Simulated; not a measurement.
This input was run:

```
crystal:
  lattice:
    - [2.8505100699, 0.0577879256, -0.0055392701]
    - [1.3753969126, 2.4971721346, -0.0126301549]
    - [0.008994805, 0.0199961712, 4.729142873]
  atoms:
    - { symbol: Al, position: [0.166667884, 0.1666677719, 0.249999643] }
    - { symbol: Al, position: [0.833332116, 0.8333322281, 0.750000357] }
basis:
  ecutwfc: 420
kpoints:
  mp_grid: { grid: [22, 22, 12] }
  band_path:
    path:
      - [[0.0, 0.0, 0.0], [0.66671051, 0.33335525, 4.914e-05]]
      - [[0.33324271, -0.33337864, 2.456e-05], [-4.678e-05, -0.50002339, 0.0], [0.0, 0.0, 0.0], [-4.678e-05, -0.50002339, -0.5], [0.33327664, -0.33336168, -0.49997543]]
      - [[0.66667658, 0.33333829, -0.49995086], [0.0, 0.0, -0.5], [0.0, 0.0, 0.0]]
      - [[0.49997661, -1.17e-05, -0.49996315], [0.0, 0.0, 0.0], [0.49997661, -1.17e-05, 3.685e-05]]
    npoints: 14
hamiltonian:
  xc: pbe
scf:
  occupations: { method: gaussian, width: 0.1 }
  n_extra_bands: 6
output:
  forces: true
  stress: true
  eigenvalues: true
  populations: true
  dos: { projected: true, de: 0.02, nscf_kmesh: { grid: [27, 27, 15] } }
  bader: true
  write_density: true
  write_potential: true
  elf: true
  volumetric_format: npy
```

Command:
```bash
dft run input.yaml --threads 1 --pin off --max-ram 3072MiB --backend cpu --events-out ev --progress --plain --runs-dir out
```

What will the band structure and density of states look like? The path is Γ–C|C2–Y2–Γ–M2–D|D2–A–Γ|L2–Γ–V2.

A metal: 4 bands cross the Fermi level along this path. Bands cross the Fermi level on every line of the path. At A the nearest levels lie 9.41 eV below and 3.14 eV above the Fermi level. The density of states at the Fermi level is about 0.86 per eV and cell (mean within 0.25 eV), or 0.43 per atom.

The structure is an invented one, so it need not be a known or stable phase.

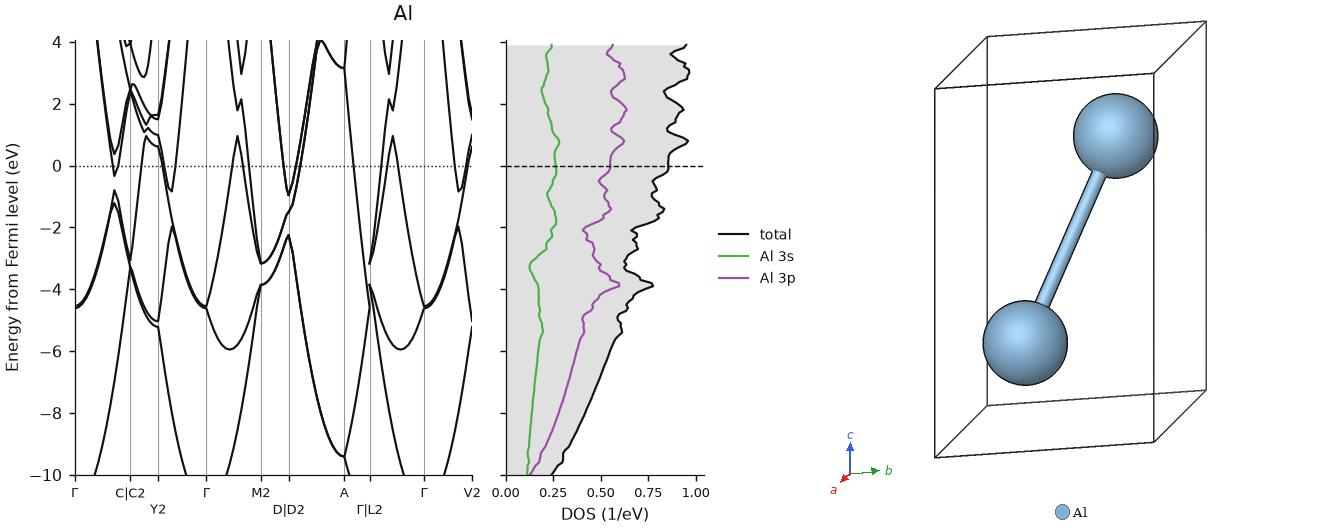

Band structure and density of states, beside the structure. Energies are counted from the Fermi level. The partial curves are projected on Löwdin-orthogonalised atomic shells.

Run time: the PBE single point behind this (2 atoms in its input) took 56 s (wall time) on one thread of Intel Xeon 6975P-C (Granite Rapids), with a peak memory of 1.5 GiB. The host was shared, so the time is rough. The program was a development build.
